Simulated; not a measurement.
Consider TaCuN$_{2}$.

The calculation's input:

```
crystal:
  lattice:
    - [3.1539401228, 0.0, 0.0]
    - [-1.5769700614, 2.7313922684, 0.0]
    - [0.0, 0.0, 11.6944142479]
  atoms:
    - { symbol: Ta, position: [0.0, 0.0, 0.0] }
    - { symbol: Ta, position: [0.0, 0.0, 0.5] }
    - { symbol: Cu, position: [0.3333333333, 0.6666666667, 0.25] }
    - { symbol: Cu, position: [0.6666666667, 0.3333333333, 0.75] }
    - { symbol: "N", position: [0.3333333333, 0.6666666667, 0.0908462506] }
    - { symbol: "N", position: [0.6666666667, 0.3333333333, 0.5908462506] }
    - { symbol: "N", position: [0.3333333333, 0.6666666667, 0.4091537494] }
    - { symbol: "N", position: [0.6666666667, 0.3333333333, 0.9091537494] }
basis:
  ecutwfc: 420
kpoints:
  mp_grid: { grid: [12, 12, 4] }
hamiltonian:
  xc: pbe
scf:
  occupations: { method: gaussian, width: 0.02 }
output:
  forces: true
  stress: true
  eigenvalues: true
  write_density: true
  write_potential: true
  elf: true
  volumetric_format: npy
relax:
  adjacent_minimum: "off"
  f_tol: 0.01
  max_steps: 80
  cell: { stress_tol: 0.05 }
```

Launched as:

```sh
dft run input.yaml --threads 1 --pin off --max-ram 2560MiB --backend cpu --events-out ev --progress --plain --runs-dir out
```

Below, planes, directions and counts refer to the conventional cell (a = 3.15 Å, b = 3.15 Å, c = 11.69 Å, α = 90.00°, β = 90.00°, γ = 120.00°).

The fields are those of the relaxed geometry.

Space group P6₃/mmc; a generated structure, not necessarily the stable one; computed without spin polarisation.

All numbers below come from DFT PBE, scalar-relativistic, plane waves, PAW.

What can the converged valence pseudo-density and electron localisation function tell about the bonding?

Cu–N (1.86 Å): the density is about 0.89 e/Å³ at the midpoint; the ELF peaks at about 0.85 in the valence shell of N, 0.6 Å from its nucleus, and is about 0.30 at the midpoint.
Ta–N (2.11 Å): ρ is about 0.74 e/Å³ halfway; the ELF peaks at about 0.80 in the valence shell of N, 0.6 Å from its nucleus, and is about 0.25 at the midpoint (no shared electron pair shows on this line).

Does the calculation give a band gap?

It is gapped, with a Kohn–Sham gap of 0.60 eV at the computed k-points (the band edges may lie off the mesh, which would make the gap smaller).

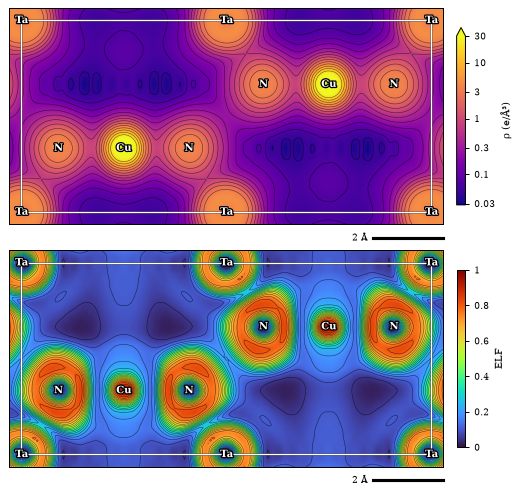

Computed valence pseudo-density and electron localisation function on the (110) plane of the conventional cell, in this order. 

The density is the valence pseudo-density of a PAW calculation; it isn't the true density close to the nuclei.

The PBE cell relaxation behind this (8 atoms in its input) needed 75 s of wall time on one thread of Arm Neoverse V1, with a peak memory of 0.52 GiB. The host was shared, so the time is rough. The program was a development build.
